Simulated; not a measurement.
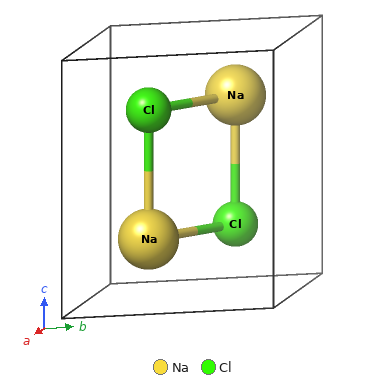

System: NaCl, space group P6_3/mmc (No. 194) (cell built by us, not taken from a database). The picture shows the conventional cell.

The given structure:
```
Na Cl
1.0
     4.72204    0.00000    0.00000
    -2.36102    4.08941    0.00000
     0.00000    0.00000    5.55934
Na Cl
2 2
Direct
  0.33333 0.66667 0.93750
  0.66667 0.33333 0.43750
  0.33333 0.66667 0.43750
  0.66667 0.33333 0.93750
```

Computed with an electronic-structure code: perturbation theory at the zone centre of a relaxed insulator, optical modes (intensities summed over a level), dielectric tensors and Born charges, a negative frequency is imaginary, spin-unpolarised plane waves. Level: PBEsol.

- periodic directions: 3
- potentials: PAW
- wave cutoff: 420 eV
- k mesh: 6×6×4

Describe the result: the infrared spectrum of the zone-centre phonons.

The strongest infrared line is at 185.2 cm⁻¹, followed by 172.0 (64 % of it).

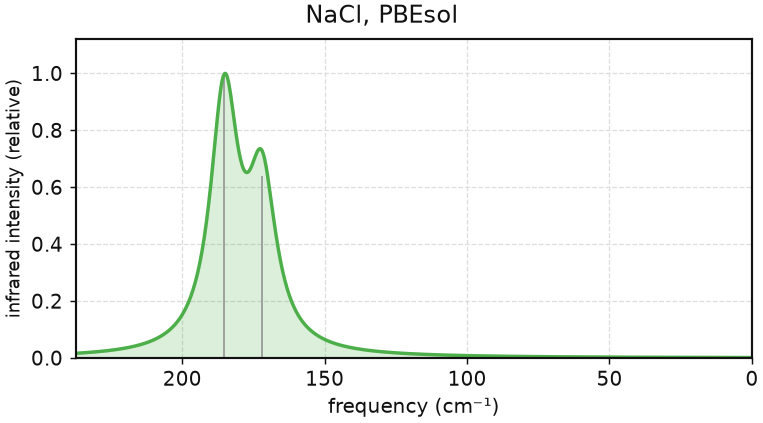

Lines are broadened by Lorentzians of 12 cm⁻¹ full width; the spectrum is scaled to its strongest line. These are zero-field (TO) frequencies; inactive modes don't show.

Keep in mind: structure snapped to symmetry.

Run time: the PBEsol phonon run behind this took 63 s on 2 threads of Arm Neoverse V1, with a peak memory of 0.73 GiB. Command: `dft run input.yaml --threads 2 --pin off --max-ram 2211MiB --backend cpu --events-out ev --progress --plain --runs-dir out`. The host was shared, so the time is rough. The program was a development build.
